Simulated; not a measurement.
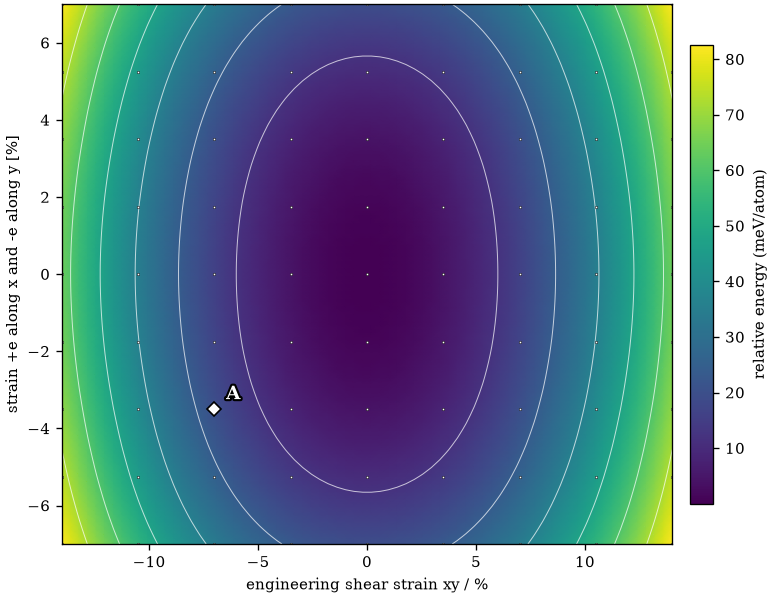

ThPb₃ (Pm-3m, No. 221; 4 atoms in the cell). 
- The energy is mapped over two homogeneous strains (x, y and z along the cube axes).
- First axis: engineering shear strain xy. Second axis: strain +e along x and -e along y.
- Nothing is relaxed (symmetry fixes all fractional coordinates).
- Grid: 9 × 9 points; 25 points were computed and 56 follow by symmetry.
- Points are written as (first, second).
- Energies are in meV/atom, from the lowest grid point.
- Level of theory: DFT PBEsol, scalar-relativistic, plane waves, PAW. Settings: cutoff 420 eV, k-mesh 8×8×8, gaussian smearing 0.15 eV, no spin polarisation.

In the figure: a smooth colour map with a few white contour lines, dots at the grid points, the point A. Between grid points the surface is interpolated.

Q: Is A at rest? If not, where is it pushed?

A: A, at (−7.0 %, −3.50 %), is not a stationary point. The computed force is 4.4 meV/atom for each 1 % towards larger values of engineering shear strain xy and 2.4 meV/atom for each 1 % towards larger values of the second coordinate.

Run time: the run behind this (4 atoms in its input) took 2.8 min on 4 threads of Arm Neoverse V2. The command was `dft run input.yaml --threads 4 --pin off --max-ram 10240MiB --backend cpu --events-out ev --progress --plain --runs-dir out`. The host was shared, and the program was a development build.
